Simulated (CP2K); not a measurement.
## Run report: CdTe, single-point calculation

- system: CdTe (P6₃mc, 4 atoms in the cell)
- method: with the settings of its input (CP2K 2026.2)

The structure was built on a prototype by a generator. The geometry comes from this level: r2SCAN. It belongs to a series of runs on one base structure; here: CUTOFF = 200.

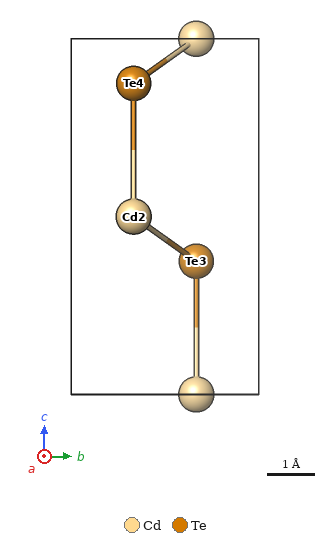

The input geometry (ball-and-stick view of the cell of the calculation, along the a axis; atoms are numbered from 1 in the order of the input). Near neighbours in the crystal (not all of them lie inside the picture): Cd has 4 Te at 2.84 Å; Te has 4 Cd at 2.84 Å.

**Input file**
```
&GLOBAL
 PROJECT run
 RUN_TYPE ENERGY_FORCE
 PRINT_LEVEL LOW
&END GLOBAL
&FORCE_EVAL
 METHOD QS
 STRESS_TENSOR ANALYTICAL
 &DFT
  BASIS_SET_FILE_NAME BASIS_MOLOPT
  POTENTIAL_FILE_NAME GTH_POTENTIALS
  &QS
   EXTRAPOLATION USE_GUESS
  &END QS
  &MGRID
   CUTOFF 200
   REL_CUTOFF 50
  &END MGRID
  &XC
   &XC_FUNCTIONAL PBE
   &END XC_FUNCTIONAL
  &END XC
  &KPOINTS
   SCHEME MONKHORST-PACK 5 5 3
   SYMMETRY F
   FULL_GRID F
  &END KPOINTS
  &SCF
   ADDED_MOS 10
   EPS_SCF 1e-6
   MAX_SCF 80
   &DIAGONALIZATION
   &END DIAGONALIZATION
   &MIXING
    METHOD BROYDEN_MIXING
    ALPHA 0.3
   &END MIXING
   &SMEAR
    METHOD FERMI_DIRAC
    ELECTRONIC_TEMPERATURE [K] 232
   &END SMEAR
   &PRINT
    &ITERATION_INFO
    &END ITERATION_INFO
   &END PRINT
  &END SCF
  &PRINT
   &BAND_STRUCTURE
    FILE_NAME bands.bs
    ADDED_MOS 6
    &KPOINT_SET
     UNITS B_VECTOR
     SPECIAL_POINT 0.00000000 0.00000000 0.00000000
     NPOINTS 0
    &END KPOINT_SET
    &KPOINT_SET
     UNITS B_VECTOR
     SPECIAL_POINT 0.50000000 0.00000000 0.00000000
     NPOINTS 0
    &END KPOINT_SET
    &KPOINT_SET
     UNITS B_VECTOR
     SPECIAL_POINT 0.33333333 0.33333333 0.00000000
     NPOINTS 0
    &END KPOINT_SET
    &KPOINT_SET
     UNITS B_VECTOR
     SPECIAL_POINT 0.00000000 0.00000000 0.50000000
     NPOINTS 0
    &END KPOINT_SET
    &KPOINT_SET
     UNITS B_VECTOR
     SPECIAL_POINT 0.50000000 0.00000000 0.50000000
     NPOINTS 0
    &END KPOINT_SET
    &KPOINT_SET
     UNITS B_VECTOR
     SPECIAL_POINT 0.33333333 0.33333333 0.50000000
     NPOINTS 0
    &END KPOINT_SET
   &END BAND_STRUCTURE
  &END PRINT
 &END DFT
 &SUBSYS
  &CELL
   A 4.63410839 0.00000000 0.00000000
   B -2.31705419 4.01325559 0.00000000
   C 0.00000000 -0.00000000 7.59631412
  &END CELL
  &COORD
   SCALED
   Cd 0.33333333 0.66666667 0.00026557
   Cd 0.66666667 0.33333333 0.50026557
   Te 0.33333333 0.66666667 0.37473443
   Te 0.66666667 0.33333333 0.87473443
  &END COORD
  &KIND Cd
   BASIS_SET DZVP-MOLOPT-SR-GTH
   POTENTIAL GTH-PBE
  &END KIND
  &KIND Te
   BASIS_SET DZVP-MOLOPT-SR-GTH
   POTENTIAL GTH-PBE
  &END KIND
 &END SUBSYS
 &PRINT
  &STRESS_TENSOR
  &END STRESS_TENSOR
  &FORCES
  &END FORCES
 &END PRINT
&END FORCE_EVAL
```

Run on 2 threads of Arm Neoverse V1, 24 GiB of memory available, shared host.

Launched with:
```bash
cp2k.psmp -i run.inp
```

**The program's output**
```
csyrpq

 CP2K| version string:                                       CP2K version 2026.2
 CP2K|            -lib tblite libvori libbqb
 CP2K| Input file name                                                   run.inp

 GLOBAL| Force Environment number                                              1
 GLOBAL| Cholesky decomposition library                                ScaLAPACK
 GLOBAL| Direct generalized diagonalization requested                          F
 GLOBAL| Matrix multiplication library                                 ScaLAPACK

 GENERATE|  Preliminary Number of Bonds generated:                             0
 GENERATE|  Achieved consistency in connectivity generation.

 *******************************************************************************
 *******************************************************************************
 **                                                                           **
 **     #####                         ##              ##                      **
 **    ##   ##            ##          ##              ##                      **
 **   ##     ##                       ##            ######                    **
 **   ##     ##  ##   ##  ##   #####  ##  ##   ####   ##    #####    #####    **
 **   ##     ##  ##   ##  ##  ##      ## ##   ##      ##   ##   ##  ##   ##   **
 **   ##  ## ##  ##   ##  ##  ##      ####     ###    ##   ######   ######    **
 **    ##  ###   ##   ##  ##  ##      ## ##      ##   ##   ##       ##        **
 **     #######   #####   ##   #####  ##  ##  ####    ##    #####   ##        **
 **           ##                                                    ##        **
 **                                                                           **
 **                                                ... make the atoms dance   **
 **                                                                           **
 **                      J. Chem. Phys. 152, 194103 (2020)                    **
 **                                                                           **
 *******************************************************************************

 TOTAL NUMBERS AND MAXIMUM NUMBERS

  Total number of            - Atomic kinds:                                   2
                             - Atoms:                                          4
                             - Shell sets:                                     4
                             - Shells:                                        24
                             - Primitive Cartesian functions:                 20
                             - Cartesian basis functions:                     88
                             - Spherical basis functions:                     76

  Maximum angular momentum of- Orbital basis functions:                        3
                             - Local part of the GTH pseudopotential:          0
                             - Non-local part of the GTH pseudopotential:      4

 SCF PARAMETERS         Density guess:                                    ATOMIC
                        --------------------------------------------------------
                        max_scf:                                              80
                        max_scf_history:                                       0
                        max_diis:                                              4
                        --------------------------------------------------------
                        eps_scf:                                        1.00E-06
                        eps_scf_history:                                0.00E+00
                        eps_diis:                                       1.00E-01
                        eps_eigval:                                     1.00E-05
                        --------------------------------------------------------
                        level_shift [a.u.]:                             0.000000
                        added MOs                                        10    0
                        --------------------------------------------------------
                        Mixing method:                            BROYDEN_MIXING
                                                charge density mixing in g-space
                        --------------------------------------------------------
                        Smear method:                                FERMI_DIRAC
                        Electronic temperature [K]:                        232.0
                        Electronic temperature [a.u.]:                  7.35E-04
                        Accuracy threshold:                             1.00E-10
                        --------------------------------------------------------
                        No outer SCF

 Extrapolation method: initial_guess

 Number of electrons:                                                         36
 Number of occupied orbitals:                                                 18
 Number of molecular orbitals:                                                28

 Number of orbital functions:                                                 76
 Number of independent orbital functions:                                     76

 SCF WAVEFUNCTION OPTIMIZATION

  ------------------------------------------------------------------------------
     1 NoMix/Diag. 0.30E+00    0.6     1.39289069      -108.6537192950 -1.09E+02
     2 Broy./Diag. 0.30E+00    0.9     0.05846218      -108.8207701580 -1.67E-01
     3 Broy./Diag. 0.30E+00    0.9     0.05846457      -108.6092341825  2.12E-01
     4 Broy./Diag. 0.30E+00    0.9     0.00325456      -108.5262606567  8.30E-02
     5 Broy./Diag. 0.30E+00    0.9     0.00141773      -108.5358997102 -9.64E-03
     6 Broy./Diag. 0.30E+00    0.9     0.00047902      -108.5311181586  4.78E-03
     7 Broy./Diag. 0.30E+00    0.9     0.00015436      -108.5261019857  5.02E-03
     8 Broy./Diag. 0.30E+00    0.9     0.00004495      -108.5251497858  9.52E-04
     9 Broy./Diag. 0.30E+00    0.9     0.00000884      -108.5253495936 -2.00E-04
    10 Broy./Diag. 0.30E+00    0.9     0.00000390      -108.5254135613 -6.40E-05
    11 Broy./Diag. 0.30E+00    0.9     0.00000075      -108.5254168574 -3.30E-06

  *** SCF run converged in    11 steps ***

  Electronic density on regular grids:        -35.9999999967        0.0000000033
  Core density on regular grids:               35.9999999939       -0.0000000061
  Total charge density on r-space grids:       -0.0000000028
  Total charge density g-space grids:          -0.0000000028

  Overlap energy of the core charge distribution:               0.00000000160641
  Self energy of the core charge distribution:               -183.03826489169896
  Core Hamiltonian energy:                                     55.39633297740998
  Hartree energy:                                              36.00505107355400
  Exchange-correlation energy:                                -16.88853601821970
  Electronic entropic energy:                                  -0.00000000000810
  Fermi energy:                                                 0.11701348867973

  Total energy:                                              -108.52541685735639
  Total energy (extrapolated to T->0):                       -108.52541685735234

 KPOINTS| Band Structure Calculation
 KPOINTS| Number of k-point sets                                               6
 KPOINTS| Number of added MOs/bands                                            6
 KPOINTS| Number of k-points in set    1                                       1
 KPOINTS| In units of b-vector [2pi/Bohr]
 KPOINTS| Special point     1 not specifi     0.000000     0.000000     0.000000
 KPOINTS| Time for k-point line                                            0.005
 KPOINTS| Number of k-points in set    2                                       1
 KPOINTS| In units of b-vector [2pi/Bohr]
 KPOINTS| Special point     1 not specifi     0.500000     0.000000     0.000000
 KPOINTS| Time for k-point line                                            0.005
 KPOINTS| Number of k-points in set    3                                       1
 KPOINTS| In units of b-vector [2pi/Bohr]
 KPOINTS| Special point     1 not specifi     0.333333     0.333333     0.000000
 KPOINTS| Time for k-point line                                            0.005
 KPOINTS| Number of k-points in set    4                                       1
 KPOINTS| In units of b-vector [2pi/Bohr]
 KPOINTS| Special point     1 not specifi     0.000000     0.000000     0.500000
 KPOINTS| Time for k-point line                                            0.005
 KPOINTS| Number of k-points in set    5                                       1
 KPOINTS| In units of b-vector [2pi/Bohr]
 KPOINTS| Special point     1 not specifi     0.500000     0.000000     0.500000
 KPOINTS| Time for k-point line                                            0.005
 KPOINTS| Number of k-points in set    6                                       1
 KPOINTS| In units of b-vector [2pi/Bohr]
 KPOINTS| Special point     1 not specifi     0.333333     0.333333     0.500000
 KPOINTS| Time for k-point line                                            0.005

 ENERGY| Total FORCE_EVAL ( QS ) energy [hartree]           -108.525417332988894

 FORCES| Atomic forces [hartree/bohr]
 FORCES|   Atom     x               y               z               |f|
 FORCES|      1  2.02297906E-05 -1.16793514E-05  2.45914652E-04   2.47021594E-04
 FORCES|      2 -2.02297906E-05  1.16798793E-05  2.45914199E-04   2.47021167E-04
 FORCES|      3 -1.10246183E-06  6.35576033E-07 -1.61227100E-04   1.61232122E-04
 FORCES|      4  1.10246191E-06 -6.36102150E-07 -1.61225679E-04   1.61230703E-04
 FORCES| Sum     9.47688507E-14  1.79208087E-12  1.69376072E-04
 FORCES| Total atomic force                                       1.69376072E-04

 STRESS| Analytical stress tensor [bar]
 STRESS|                        x                   y                   z
 STRESS|      x        1.64317500955E+04   1.82194049708E+01  -1.85858356906E-08
 STRESS|      y        1.82194049708E+01   1.64527924579E+04  -5.08549025439E-04
 STRESS|      z       -1.85858356906E-08  -5.08549025439E-04   1.60265313955E+04
 STRESS| 1/3 Trace                                             1.63036913163E+04
 STRESS| Determinant                                           4.33273817906E+12

 STRESS| Eigenvectors and eigenvalues of the analytical stress tensor [bar]
 STRESS|                        1                   2                   3
 STRESS| Eigenvalues   1.60265313955E+04   1.64212322185E+04   1.64633103350E+04
 STRESS|      x          -0.000000053699      0.866048071641      0.499960736065
 STRESS|      y           0.000001195341     -0.499960736065      0.866048071640
 STRESS|      z           0.999999999999      0.000000644130     -0.000001008376
```

**Summary**

- outcome: converged
- space group (tolerance 0.01 Å): P6₃mc (186)
- electrons treated: 36
- free energy: −2953.1270 eV
- band gap: 0.75 eV
- pressure: 1.63 GPa
- largest force (length of the vector): 0.013 eV/Å
- wall time: 13 s (CPU time 22 s)
- peak memory: 0.26 GiB

**Remarks**

Settings chosen away from the usual ones: CUTOFF = 200.
